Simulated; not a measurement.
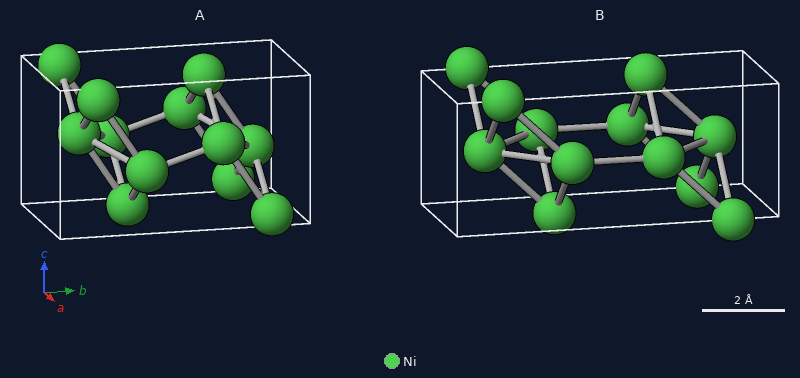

Two geometries of solid Ni (built on the alpha-gallium_64 type) (coarse preliminary run), drawn at one scale. One is the start of a relaxation, the other its converged end. The picture is a ball-and-stick view of the conventional cell (2 times the calculation's cell), seen slightly off an axis. Lengths and directions refer to the drawn axes.

Method: DFT PBE, scalar-relativistic, plane waves, PAW. Settings: plane-wave cutoff 420 eV; k-point mesh 6 × 6 × 4; occupations gaussian; smearing width 0.1 eV; collinear spin; cell and atoms relaxed; force threshold 0.04 eV/Å; at most 70 steps.

Which one is relaxed?

Structure B is the relaxed one. Case: alpha-gallium type (Cmce, No. 64). After 10 accepted moves (12 points after the start) the energy has fallen by 1.934 eV per cell of the calculation. The largest force component goes from 0.99 to 0.012 eV/Å. The pressure goes from 35.75 to 0.15 GPa. The SCF was repeated twice at an unchanged geometry on a basis and grid sized afresh for the cell, which shifted the energy by 0.171 eV per cell of the calculation at most. The largest moves relative to the cell, 0.28 Å, are those of Ni atoms. The volume changes by +7.2 %, with a 3.748 → 3.486 Å (−7.0 %), b 6.351 → 8.162 Å (+28.5 %), c 3.753 → 3.366 Å (−10.3 %). Some distances before and after: Ni–Ni 3.097 → 2.421 Å, Ni–Ni 2.025 → 2.316 Å, Ni–Ni 2.248 → 2.439 Å, Ni–Ni 2.322 → 2.481 Å. New near contacts form: Ni–Ni (3.10 → 2.42 Å). The space group (tolerance 0.01 Å) goes from Cmce (No. 64) to Fmmm (No. 69).

Limits of the set-up: the k-point mesh may be coarse for a cell with partly filled bands.

The PBE cell relaxation behind this (4 atoms in its input) took 56 s on one thread (processor not recorded). The program was a development build.
